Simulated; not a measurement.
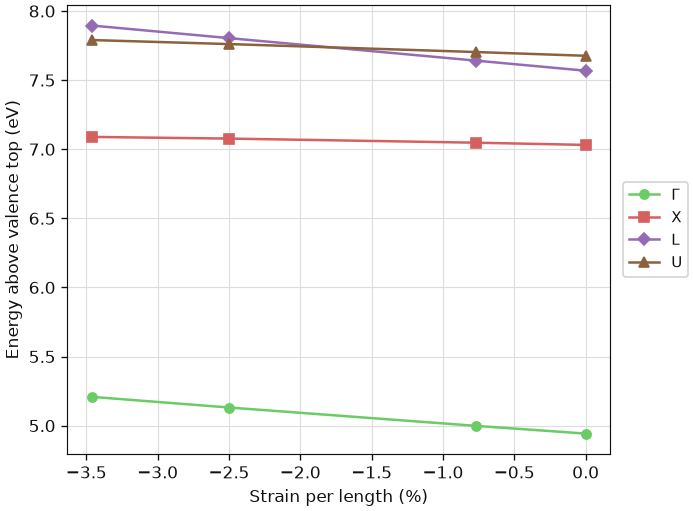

Lowest conduction level at each named k point, counted from the valence-band top at Γ. The names follow the standardised cell of this lattice; in reduced coordinates of the cell that was run, X is (−0.5, −0.5, 0), L is (0, 0, 0.5) and U is (−0.375, −0.375, 0.25).

System: zincblende NaCl, space group F-43m, 2 atoms in the primitive cell, relaxed with r2SCAN; unstrained, cubic a = 6.175 Å. All lengths are scaled by the strain listed; symmetry fixes the atoms. Points keep the names and reduced coordinates of the unstrained primitive cell. Computed with an electronic-structure code: PBE, built-in PAW set, no spin polarisation, no spin-orbit coupling, 8×8×8 k mesh, 420 eV cutoff, Fermi-Dirac smearing of 0.02 eV.

Question: How does each level move from −3.46 % to 0 %?

Answer: Γ falls by 0.27 eV, X falls by 0.06 eV, L falls by 0.33 eV and U falls by 0.11 eV.

Question: How fast do the levels move with strain?

Answer: Straight lines through the points have slopes of −77 at Γ, −17 at X, −94 at L and −33 at U (meV for each 1 % of strain).

Question: Which of these conduction levels is lowest, and does that change?

Answer: The lowest is the one at Γ, over the whole range, so among these points the gap stays direct.

The values:
| strain | Γ (eV) | X (eV) | L (eV) | U (eV) |
| --- | --- | --- | --- | --- |
| −3.46 % | 5.21 | 7.09 | 7.90 | 7.79 |
| −2.5 % | 5.13 | 7.08 | 7.80 | 7.76 |
| −0.77 % | 5.00 | 7.05 | 7.64 | 7.70 |
| 0 % | 4.94 | 7.03 | 7.57 | 7.68 |

LDA, GGA and most meta-GGA functionals understate gaps. The usual form of NaCl is rocksalt.

Timing: 4 timed runs behind this (PBE single point; inputs of 2 atoms) needed 0.78 to 3.5 s of wall time each, on 2 to 4 threads (processor not recorded). Launch command of the longest: `dft run input.yaml --threads 4 --pin off --max-ram 3686MiB --backend cpu --events-out ev --progress --plain --runs-dir out`. The program was a development build.
